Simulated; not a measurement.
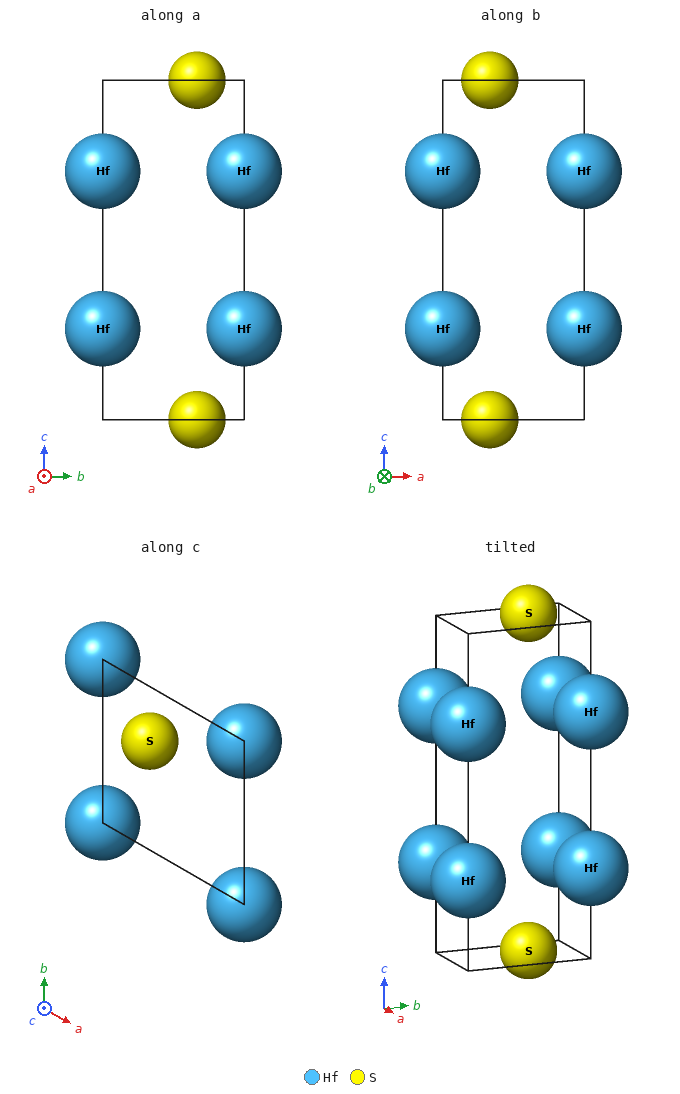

View along the a axis, along the b axis, along the c axis and slightly off an axis, drawn as a spheres-only model. The conventional unit cell is outlined; an atom on or near a face, edge or corner is repeated at each equivalent position.

Lattice parameters: a = 3.2197 Å, b = 3.2197 Å, c = 6.6869 Å, α = 90.000°, β = 90.000°, γ = 120.000°.

> Convert the drawing into a CIF in P1 with every atom of the cell, with free fractional coordinates to two decimals.

```cif
data_structure
_symmetry_space_group_name_H-M 'P 1'
_symmetry_Int_Tables_number 1
_cell_length_a 3.2197
_cell_length_b 3.2197
_cell_length_c 6.6869
_cell_angle_alpha 90.000
_cell_angle_beta 90.000
_cell_angle_gamma 120.000
_cell_volume 60.03
loop_
_atom_site_label
_atom_site_type_symbol
_atom_site_fract_x
_atom_site_fract_y
_atom_site_fract_z
_atom_site_occupancy
Hf1 Hf 0.00 0.00 0.73 1
Hf2 Hf 0.00 0.00 0.27 1
S1 S 0.3333 0.6667 0.00 1
```

Starting structure: a structure type filled with these elements by a generator (whether the compound takes this form wasn't checked). The picture shows the end point of a geometry optimisation with DFT PBE, scalar-relativistic, plane waves, PAW.

Run time: the PBE cell relaxation behind this (3 atoms in its input) needed 4 min of wall time on one thread of Arm Neoverse V1, with a peak memory of 0.55 GiB. The command was `dft run input.yaml --threads 1 --pin off --max-ram 2048MiB --backend cpu --events-out ev --progress --plain --runs-dir out`. The host was shared, and the program was a development build.
